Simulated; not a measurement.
**WS3: density, localisation and related maps**

```xyz
4
Lattice="4.6369 0.0000 0.0000 0.0000 4.6369 0.0000 0.0000 0.0000 4.6369" Properties=species:S:1:pos:R:3 pbc="T T T"
W     0.0000    0.0000    0.0000
S     0.0000    0.0000    2.3185
S     0.0000    2.3185    0.0000
S     2.3185    0.0000    0.0000
```

Space group Pm-3m.

Computed with DFT PBEsol, scalar-relativistic, plane waves, PAW.

Core electrons are frozen (PAW), and the valence fields are smoothed inside the atomic spheres.

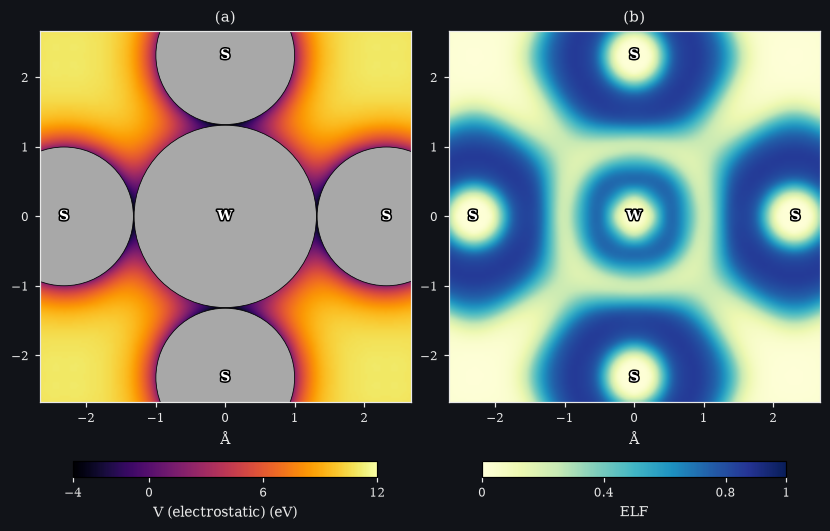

Figure 1. (a) electrostatic potential (local pseudopotential plus Hartree) felt by an electron; (b) electron localisation function on the (001) plane of the conventional cell. Grey discs cover the atomic cores in the potential map.

**What do the fields say about this system?**

The section cuts through W and S sites. W–S (2.32 Å): the ELF peaks at about 0.80 in the valence shell of S, 0.8 Å from its nucleus, and is about 0.40 at the midpoint. The features right at W lie inside the PAW spheres, where the map follows smoothed inner orbitals and isn't to be read closely. Outside the cores the potential energy rises away from the atoms and is highest about 2.2 Å from the nearest atoms; its zero is arbitrary.

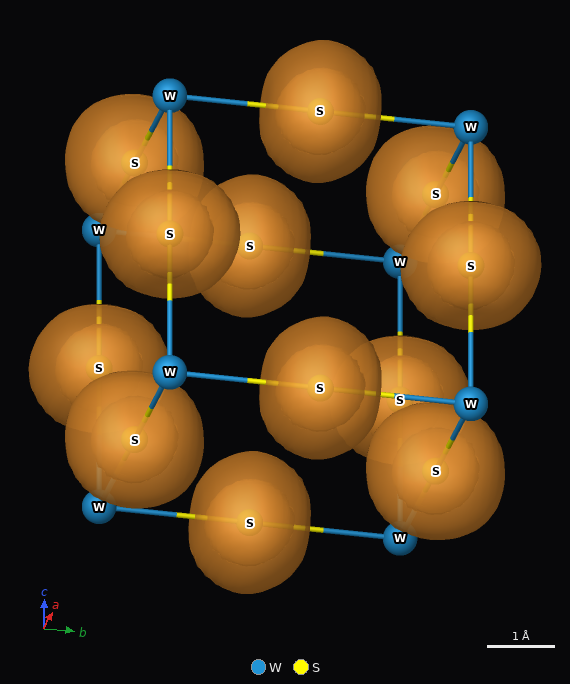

Figure 2. Isosurface of the ELF at 0.8 (orange), seen at an oblique angle. Only the valence region is drawn (cores and ρ < 0.01 e/Å³ removed). Sticks mark near contacts.

**Identify the bonds, lone pairs and shells in this picture.**

The ELF exceeds this value in three regions wrapped around S (the valence shell of each), counted in one cell of 4 atoms. Regions shared between cells count once.

**Metal or insulator at this level of theory?**

It has no gap at the Fermi level in this calculation; for some compounds with open d or f shells that is a failure of the functional, or of the magnetic order tried, and not a property.

Cost: a run of the PBEsol cell relaxation behind this (4 atoms in its input) took 6 s of wall time on 2 threads of Arm Neoverse V2, with a peak memory of 0.41 GiB. The command was `dft run input.yaml --threads 2 --pin off --max-ram 6144MiB --backend cpu --events-out ev --progress --plain --runs-dir out`. The host was shared, and the program was a development build.
